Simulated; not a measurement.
# Two runs on AlN

System: AlN (Fm-3m, 2 atoms in the cell).
Method of the first run: DFT, PBEsol, PAW with the program's default frozen-core files, scalar-relativistic, no spin polarisation.

Its volume is 0.80 times that of the source entry. Text and figures count atoms from 1; the logs count them from 0 in places.

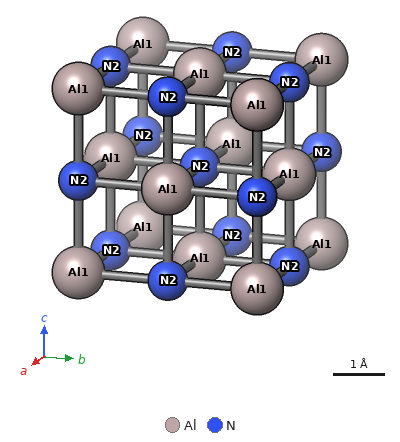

**Figure 1.** The input geometry (ball-and-stick view of the cell 4 times as large as that of the calculation, set on its symmetry axes, seen slightly off an axis; atoms are numbered from 1 in the order of the input).

The input, the first run:
```yaml
crystal:
  lattice:
    - [0.0, 1.8776260081, 1.8776260081]
    - [1.8776260081, 0.0, 1.8776260081]
    - [1.8776260081, 1.8776260081, 0.0]
  atoms:
    - { symbol: Al, position: [0.0, 0.0, 0.0] }
    - { symbol: "N", position: [0.5, 0.5, 0.5] }
kpoints:
  mp_grid: { grid: [17, 17, 17] }
scf:
  occupations: { method: fermi_dirac, width: 0.1 }
hamiltonian:
  xc: pbesol
  pseudopotentials: { kind: paw }
output:
  forces: true
  stress: true
  eigenvalues: true
  populations: true
```

Launched with:
```bash
dft run input.yaml --threads 1 --pin off --max-ram 2048MiB --backend cpu --events-out ev --progress --plain --runs-dir out
```

Hardware: 1 thread of Intel Xeon (Sapphire Rapids), 64 GiB of memory available, shared host.

Output, shortened to warnings, some set-up lines, iterations and results (the first run):
```
Basis set: ecut = 420 eV, 259 PW (Γ), exchange–correlation on 36×36×36 points (8 copies of the dense FFT grid, shifted against one another)
Symmetry: 48 space group operations
k-points: 165 of 4913
Initial density: superposition of atomic densities (neutral atoms: chi_scale 0, normalization atom), corrected by the library's trained network
[...]
SCF iter   1: F=—  HF=-904.991241 eV  |F-HF|=—  |Δ(HF+E_count)|=         —  Δρ=2.12e-2  dr2=5.28e-2  ethr=1.77e-3  ⟨swp⟩=4.7  Hψ=9221  notcnv=0
SCF iter   2: F=—  HF=-904.973520 eV  |F-HF|=—  |Δ(HF+E_count)|=   1.77e-2  Δρ=4.95e-3  dr2=1.46e-3  ethr=6.60e-4  ⟨swp⟩=2.5  Hψ=3497  notcnv=0
SCF iter   3: F=—  HF=-904.973007 eV  |F-HF|=—  |Δ(HF+E_count)|=   5.13e-4  Δρ=1.57e-3  dr2=1.12e-4  ethr=1.83e-5  ⟨swp⟩=2.5  Hψ=1884  notcnv=0
SCF iter   4: F=—  HF=-904.972983 eV  |F-HF|=—  |Δ(HF+E_count)|=   2.47e-5  Δρ=4.77e-5  dr2=9.30e-8  ethr=1.40e-6  ⟨swp⟩=1.1  Hψ=1354  notcnv=0
SCF iter   5: F=—  HF=-904.973010 eV  |F-HF|=—  |Δ(HF+E_count)|=   2.73e-5  Δρ=1.18e-5  dr2=3.10e-9  ethr=1.16e-9  ⟨swp⟩=2.1  Hψ=2013  notcnv=0
SCF iter   6: F=-904.973010 eV  HF=-904.973010 eV  |F-HF|=1.14e-10  |Δ(HF+E_count)|=  9.70e-10  Δρ=1.95e-6  dr2=2.14e-10  ethr=3.87e-11  ⟨swp⟩=2.3  Hψ=5981  notcnv=0
SCF 1 converged in 6 iterations: F = -904.973010 eV  dr2 = 2.14e-10
SCF converged after 6 iterations
Free energy (F): -904.973010 eV
Harris-Foulkes:  -904.973010 eV  (|F-HF|=1.14e-10)
Internal energy: -904.973010 eV  (E = F + TS)
E sigma→0 (E₀):  -904.973010 eV
Fermi energy:    17.036918 eV
--- Per-component energies (eV) ---
  E_band       = 58.681874
  E_kinetic    = 175.092589
  E_local      = -146.548323  (includes V_loc(G=0)·N_el)
  E_nonlocal   = 56.981400
  E_hartree    = 56.052706
  E_xc         = -105.753261
  E_vxc        = -114.018155  (∫ρ·V_xc dr)
  E_paw        = -579.292337  (= ΣΔE_a)
  E_vpaw       = -24.930997  (= ΣTr[D̂ρ^β])
  E_aug_tail   = 0.000107  (compensation charges beyond the density's cutoff)
  E_ewald      = -361.553128
  E_core_change = 0.047238  (= ΣΔE_core)
  E_smearing   = -0.000000  (= −TS)
  E_closure    = -0.000000  (closes the sum)
  Σ components = -904.973010   (vs F -904.973010, Δ=0.00e0)
--- Forces (eV/Å), atoms counted from 1 ---
  atom   1  Al    -0.00000000    -0.00000000    -0.00000000
  atom   2  N      0.00000000    -0.00000000    -0.00000000
  max |Σ_I F_I| component: 4.17e-30 eV/Å
--- Stress (GPa, compression-positive) ---
       90.568873      -0.000000       0.000000
       -0.000000      90.568873      -0.000000
        0.000000       0.000000      90.568873
  P = ⅓ Tr σ = 90.5689 GPa (905.689 kbar)
--- Löwdin populations: 2 sites ---
  site symbol       q [e]
     0     Al      1.8296
     1      N      6.0803
  spilling = 0.011262 (of n_electrons = 8.000000)
```

For the second run the input was changed thus:
```diff
+  max_iter: 80
+basis:
+  ecutrho_ratio: 2
```

Predict how the results change.

The free energy of the second run is 0.6 meV per atom lower, which comes mainly from the change of cutoff or grids; a solver setting shouldn't move a converged energy. The pressure goes from 90.57 to 90.75 GPa. The number of SCF iterations is the same.

Output, shortened to warnings, some set-up lines, iterations and results (the second run):
```
Warning: basis.ecutrho_ratio = 2 (ecutrho = 840 eV) is below the records' recommended 1680 eV
Basis set: ecut = 420 eV, 259 PW (Γ), exchange–correlation on 32×32×32 points (8 copies of the dense FFT grid, shifted against one another)
Symmetry: 48 space group operations
k-points: 165 of 4913
Initial density: superposition of atomic densities (neutral atoms: chi_scale 0, normalization atom), corrected by the library's trained network
[...]
SCF iter   1: F=—  HF=-904.992570 eV  |F-HF|=—  |Δ(HF+E_count)|=         —  Δρ=2.12e-2  dr2=5.27e-2  ethr=1.77e-3  ⟨swp⟩=4.8  Hψ=9268  notcnv=0
SCF iter   2: F=—  HF=-904.974867 eV  |F-HF|=—  |Δ(HF+E_count)|=   1.77e-2  Δρ=4.94e-3  dr2=1.46e-3  ethr=6.58e-4  ⟨swp⟩=2.5  Hψ=3498  notcnv=0
SCF iter   3: F=—  HF=-904.974351 eV  |F-HF|=—  |Δ(HF+E_count)|=   5.15e-4  Δρ=1.57e-3  dr2=1.13e-4  ethr=1.82e-5  ⟨swp⟩=2.5  Hψ=1875  notcnv=0
SCF iter   4: F=—  HF=-904.974323 eV  |F-HF|=—  |Δ(HF+E_count)|=   2.82e-5  Δρ=4.22e-5  dr2=7.65e-8  ethr=1.41e-6  ⟨swp⟩=1.1  Hψ=1348  notcnv=0
SCF iter   5: F=—  HF=-904.974206 eV  |F-HF|=—  |Δ(HF+E_count)|=   1.17e-4  Δρ=1.61e-5  dr2=1.35e-8  ethr=9.57e-10  ⟨swp⟩=3.8  Hψ=7304  notcnv=0
SCF iter   6: F=-904.974206 eV  HF=-904.974206 eV  |F-HF|=2.88e-9  |Δ(HF+E_count)|=   1.11e-9  Δρ=6.36e-6  dr2=3.44e-9  ethr=1.69e-10  ⟨swp⟩=2.0  Hψ=4292  notcnv=0
SCF 1 converged in 6 iterations: F = -904.974206 eV  dr2 = 3.44e-9
SCF converged after 6 iterations
Free energy (F): -904.974206 eV
Harris-Foulkes:  -904.974206 eV  (|F-HF|=2.88e-9)
Internal energy: -904.974206 eV  (E = F + TS)
E sigma→0 (E₀):  -904.974206 eV
Fermi energy:    17.036886 eV
--- Per-component energies (eV) ---
  E_band       = 58.681783
  E_kinetic    = 175.092602
  E_local      = -146.555728  (includes V_loc(G=0)·N_el)
  E_nonlocal   = 56.983656
  E_hartree    = 56.054172
  E_xc         = -105.753052
  E_vxc        = -114.017575  (∫ρ·V_xc dr)
  E_paw        = -579.293195  (= ΣΔE_a)
  E_vpaw       = -24.931936  (= ΣTr[D̂ρ^β])
  E_aug_tail   = 0.003230  (compensation charges beyond the density's cutoff)
  E_ewald      = -361.553128
  E_core_change = 0.047238  (= ΣΔE_core)
  E_smearing   = -0.000000  (= −TS)
  E_closure    = 0.000000  (closes the sum)
  Σ components = -904.974206   (vs F -904.974206, Δ=0.00e0)
--- Forces (eV/Å), atoms counted from 1 ---
  atom   1  Al    -0.00000000     0.00000000     0.00000000
  atom   2  N      0.00000000    -0.00000000     0.00000000
  max |Σ_I F_I| component: 5.60e-26 eV/Å
--- Stress (GPa, compression-positive) ---
       90.750443      -0.000000      -0.000000
        0.000000      90.750443       0.000000
       -0.000000       0.000000      90.750443
  P = ⅓ Tr σ = 90.7504 GPa (907.504 kbar)
--- Löwdin populations: 2 sites ---
  site symbol       q [e]
     0     Al      1.8296
     1      N      6.0803
  spilling = 0.011261 (of n_electrons = 8.000000)
settings of this run that can trade accuracy for cost: basis.ecutrho_ratio < 4. Do not mix this run's numbers with those of runs without the same settings; the input reference describes each key
```

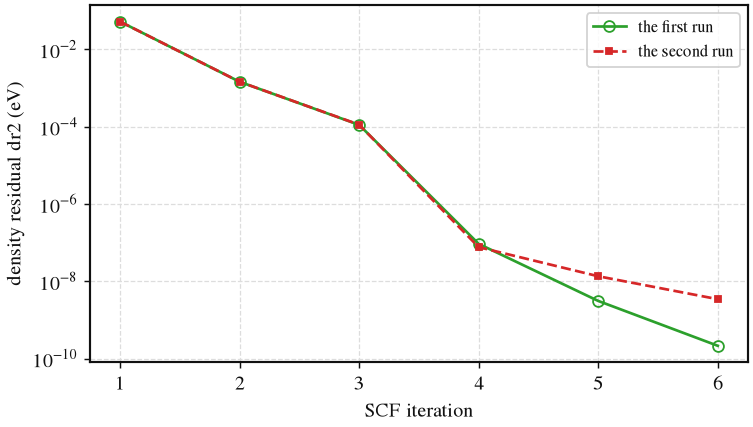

**Figure 2.** Convergence of the two runs: density residual dr2 against the SCF iteration. The first run takes 6 iterations in all, and the second run takes 6.

The two runs side by side:

| quantity | the first run | the second run |
| --- | --- | --- |
| outcome | converged | converged |
| free energy per atom (eV) | −452.4865 | −452.4871 |
| gap on the mesh (eV) | 4.68 | 4.68 |
| pressure (GPa) | 90.57 | 90.75 |
| largest force (eV/Å) | 0.000 | 0.000 |
| SCF iterations | 6 | 6 |
| irreducible k-points | 165 | 165 |
| plane waves at Γ | 259 | 259 |
| wall time (shared host) | 1.9 s | 3.2 s |

For the first run: The cell is under a pressure of 91 GPa at this level, so it is not at its volume of zero pressure. For the second run: The input was spoiled on purpose: a density cutoff below the usual four times the waves' (`basis.ecutrho_ratio`). It hardly changed the energy here: the run converged to that of the sound run within 1 meV per atom. Warnings: the cutoff is below the recommended one.
